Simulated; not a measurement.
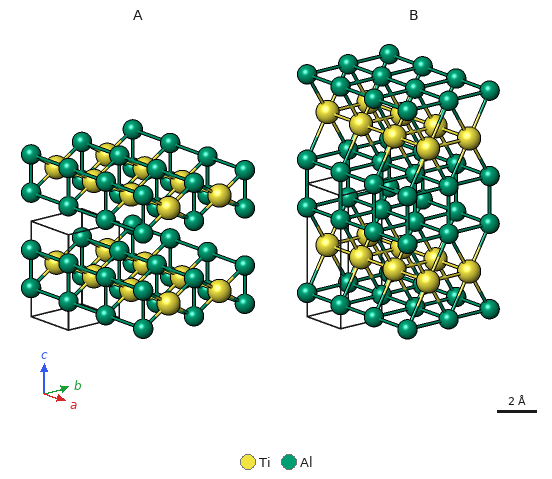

Two geometries of a crystal of TiAl₂ (a generated structure, set up in Pmmm) (coarse preliminary run), drawn at one scale. One is the start of a relaxation, the other its converged end. The picture is a ball-and-stick view of the cell of the calculation, repeated 3 × 2 × 2 with one cell outlined, seen from a free direction.

Level of theory: DFT PBE, scalar-relativistic, plane waves, PAW. Settings: plane-wave cutoff 420 eV; k-point mesh 6 × 6 × 4; occupations gaussian; smearing width 0.1 eV; no spin polarisation; cell and atoms relaxed; force threshold 0.04 eV/Å; at most 70 steps.

### Which geometry has the lower energy?

Structure B is the relaxed one. The largest moves relative to the cell, 0.88 Å, are those of Al atoms. Ti stays in place. The volume changes by +0.8 %, with a 3.081 → 2.760 Å (−10.4 %), b 3.450 → 2.784 Å (−19.3 %), c 5.238 → 7.305 Å (+39.5 %). Some distances before and after: Al–Al 2.098 → 4.690 Å, Al–Ti 2.019 → 2.727 Å, Ti–Ti 3.450 → 2.784 Å, Al–Al 3.450 → 2.784 Å. Bonds break, among them: Al–Al (2.10 → 4.69 Å). Among the angles between lasting bonds that change: Al–Ti–Al 117.4° → 61.4°, Al–Ti–Al 62.6° → 118.6°, Ti–Al–Ti 117.4° → 61.4°. The space group stays Pmmm (No. 47). The energy falls by 9.890 eV per cell of the calculation in 16 accepted moves (19 points after the start). The largest force component goes from 13 to 0.0064 eV/Å. The pressure goes from 56.02 to 0.16 GPa. The line search rejected the trial step at point 17 of the run, counted from 0. The SCF was repeated twice at an unchanged geometry on a basis and grid sized afresh for the cell, which shifted the energy by 0.181 eV per cell of the calculation at most. The run took 51 s on 1 thread of Arm Neoverse V1, on a shared host, peak memory 0.36 GiB.
